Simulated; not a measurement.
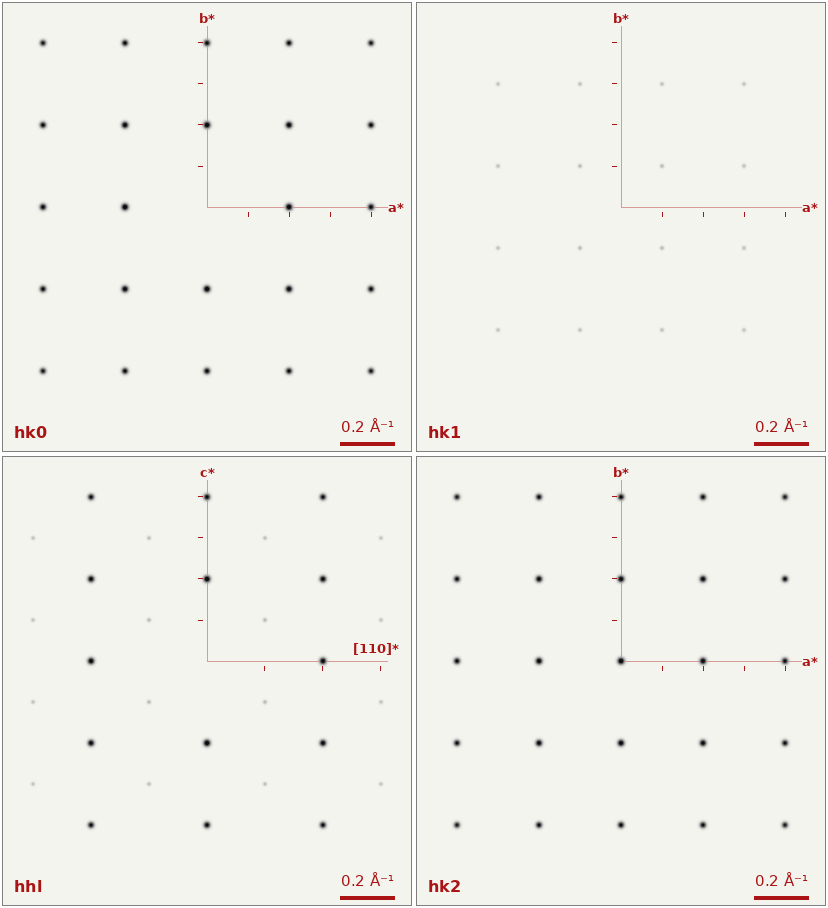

Four undistorted layers of reciprocal space, calculated for a single crystal (X-rays, kinematic |F|², B = 0.5 Å²). Tick marks count the reciprocal lattice steps of the conventional cell along each axis.

Read the reciprocal cell and give the direct cell.

Answer. a* = 0.153, b* = 0.153, c* = 0.153 Å⁻¹; the cell is cubic with a = 6.55 Å.

Which reflection conditions do the layers show?

Answer. Reflections are present only under these conditions. hkl: h + k = 2n, h + l = 2n; hk0: h = 2n, k = 2n; hhl: h + l = 2n; h00: h = 2n. The lattice is face-centred (F).

Which space groups fit?

Answer. The intensities have Laue symmetry m-3m (the hk0 layer shows 4mm, hk1 shows 4mm). With these conditions the candidates are F432 (No. 209), F-43m (No. 216), Fm-3m (No. 225). Diffraction geometry alone does not choose among them; the structure has Fm-3m. The compound is LaSb. Structure: the end point of a relaxation with DFT, PAW plane waves, pbe, spin-orbit; the starting structure was generated, so it need not be a known form of this composition.

Timing: the run behind this (2 atoms in its input) took 90 s (wall time) on 2 threads of Intel Xeon Platinum 8581C (Emerald Rapids), with a peak memory of 0.71 GiB. The host was shared with other jobs. The program was a development build.
